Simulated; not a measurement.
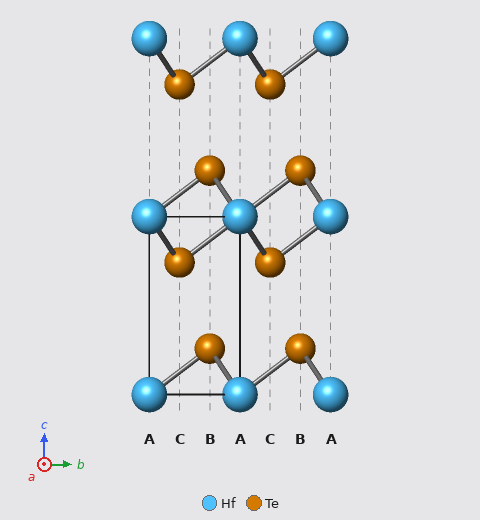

The picture looks along a close-packed row of the hexagonal mesh; c points upwards. The dashed lines mark the three columns A (0, 0), B (1/3, 2/3) and C (2/3, 1/3). The sequence starts with the first layer at or above the cell's origin.

HfTe2: the input geometry of an electronic-structure calculation (not necessarily at equilibrium); the starting structure was generated, so it need not be a known form of this composition.

**List the layers of one repeat.**

Hf(A) – Te(B) – Te(C) (three layers in 6.76 Å).

**How are the Te layers alone stacked?**

Te layers alone: BC, the hexagonal close-packed type.

**Which positions between or in the Te layers do the other atoms fill?**

Hf: one octahedral site, counted in one hexagonal cell. One of the two gaps between Te layers is empty, 3.27 Å wide.

**What short polytype symbol fits?**

Polytype symbol 1T, the symbol of a layered MX2 polytype (number of slabs in the repeat and lattice).

The PBEsol single point behind this (3 atoms in its input) needed 3.2 s of wall time on 4 threads of Arm Neoverse N1, with a peak memory of 0.48 GiB. The host was shared with other jobs. The program was a development build.
